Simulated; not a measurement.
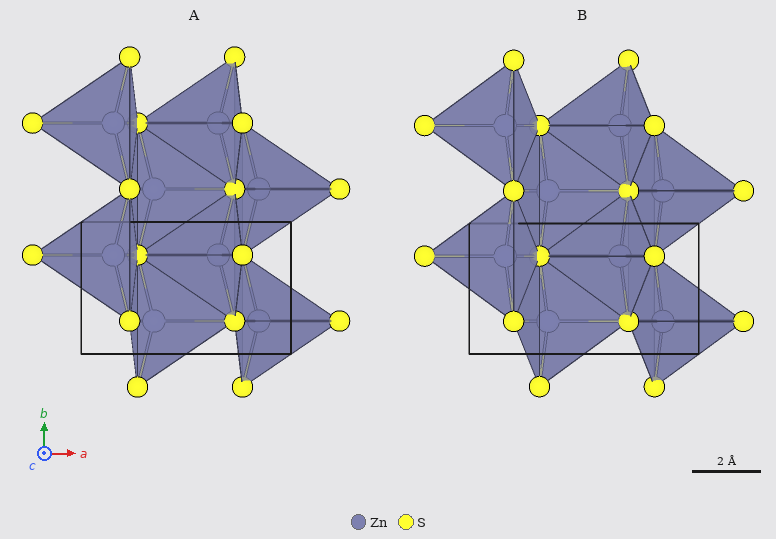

Two geometries of crystalline ZnS (built on the GeS-62 type type), drawn at one scale. One is the start of a relaxation, the other its converged end. The picture is a polyhedral view of the cell of the calculation, repeated 1 × 2 × 1 with one cell outlined, seen along the c axis.

Level of theory: DFT, r2SCAN+rVV10, plane waves, PAW. Set-up: plane-wave cutoff 500 eV; k-point mesh 4 × 6 × 4; occupations fermi dirac; smearing width 0.03 eV; no spin polarisation; cell and atoms relaxed; force threshold 0.01 eV/Å; at most 120 steps.

**Which geometry has the lower energy?**

Structure A is the relaxed one. The largest moves relative to the cell, 0.29 Å, are those of S atoms. By element the largest moves are S 0.29 Å, Zn 0.06 Å. Cell: a 6.841 → 6.249 Å (−8.6 %), b 3.887 → 3.929 Å (+1.1 %), c 6.565 → 6.639 Å (+1.1 %). Volume −6.6 %. Among the contacts that change: S–Zn 2.399 → 2.421 Å, S–Zn 2.271 → 2.283 Å. Among the angles between lasting bonds that change: Zn–S–Zn 115.8° → 101.9°, Zn–S–Zn 84.3° → 81.3°, S–Zn–S 95.7° → 98.7°. The space group stays Pnma (No. 62). After 6 accepted moves (7 points after the start) the energy has fallen by 90.3 meV per cell of the calculation. The largest force component goes from 0.14 to 0.00095 eV/Å. Pressure: 0.38 GPa at the start and −0.02 GPa at the end. At 1 point the geometry stayed and the basis and grid were re-selected for the new cell (energy shift of 1.3 meV per cell of the calculation at most each time). Cost: 2.7 min on 2 threads of AMD EPYC 7R13 Processor (Zen 3), on a shared host, peak memory 1.2 GiB.
